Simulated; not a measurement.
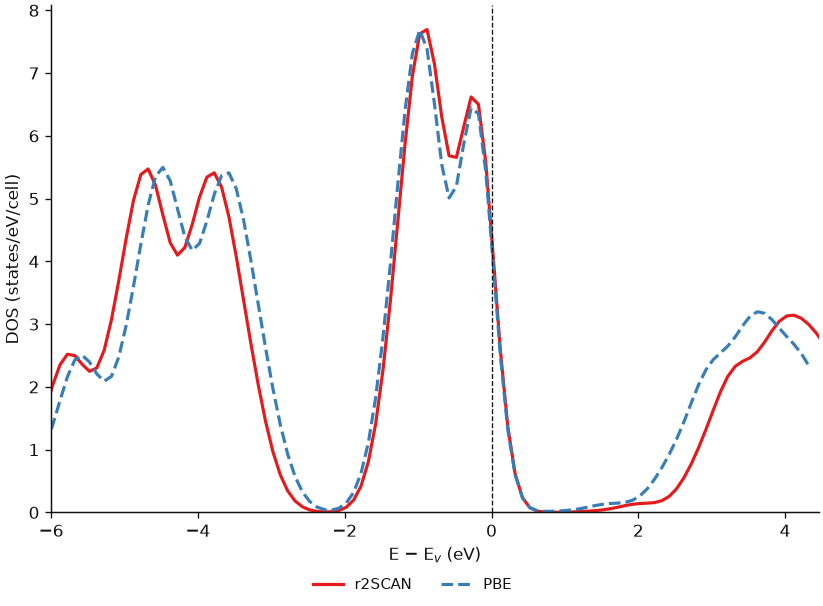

Total densities of states of YCuO2, space group R-3m, 4 atoms in the primitive cell, relaxed with r2SCAN (a = 3.434 Å, c = 14.328 Å (hexagonal axes)), by two methods on the same cell. The DOS curves are built from the levels of the k mesh with Gaussians 0.55 eV wide, which also blur the band edges; ripples of that width can come from the mesh. Each is counted from its own valence-band top.

**How do the methods compare?**

r2SCAN gives a gap of 1.24 eV and PBE gives a gap of 0.81 eV.

Settings. r2SCAN: built-in PAW set, no spin polarisation, no spin-orbit coupling, 8×8×8 k mesh, 500 eV cutoff, fixed occupations. PBE: built-in PAW set, no spin polarisation, no spin-orbit coupling, 8×8×8 k mesh, 420 eV cutoff, Fermi-Dirac smearing of 0.02 eV.

Gaps are the smallest over all k points computed. LDA, GGA and most meta-GGA functionals understate gaps. The cell was built by a generator and needn't be a form met in nature. r2SCAN: the PAW data sets were made with another functional.

Wall time of the runs with 4 atoms in the input: PBE single point, 7.6 s; r2SCAN single point, 20 s. They ran on 2 threads of Intel Xeon at 2.5 GHz (Skylake/Cascade Lake). The times give a sense of scale, and aren't a controlled comparison. The hosts were shared, and the program was a development build.
